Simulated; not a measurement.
Ta (P6/mmm, No. 191): the input geometry of an electronic-structure calculation (not necessarily at equilibrium); the starting structure was generated, so it need not be a known form of this composition.

```
Ta
1.0
     4.76600    0.00000    0.00000
    -2.38300    4.12747    0.00000
     0.00000    0.00000    2.67386
Ta
3
Direct
  0.00000 0.00000 0.00000
  0.33333 0.66667 0.50000
  0.66667 0.33333 0.50000
```

**What will a Z-contrast image along [100] show? The image is simulated as a sum over atoms of Z^1.8, blurred by a 0.66 Å probe (no channelling). The probe carries 15 % of its weight in a tail 2.5 times as wide. Shot noise and the speckle of an amorphous layer were added.**

The columns repeat on a rectangular net of 2.67 × 4.13 Å (plane group p2mm). All columns are alike (Ta). The shortest distance between visible columns is 1.38 Å in projection. Along the beam the structure repeats every 4.77 Å (by the cell; the image doesn't show it).

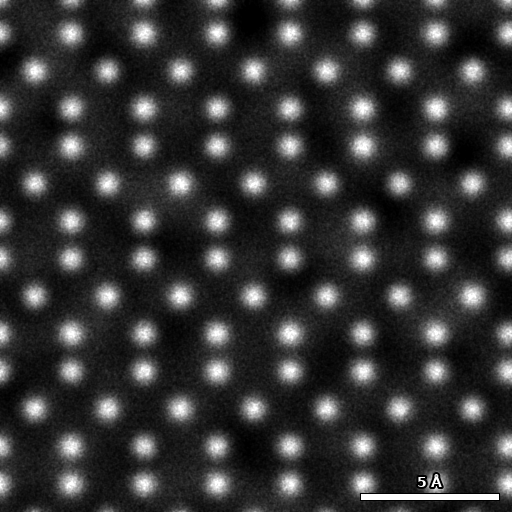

The simulated image.

Timing: the run behind this (3 atoms in its input) took 2.6 s of wall time on 2 threads of Arm Neoverse V1. The host was shared, and the program was a development build.
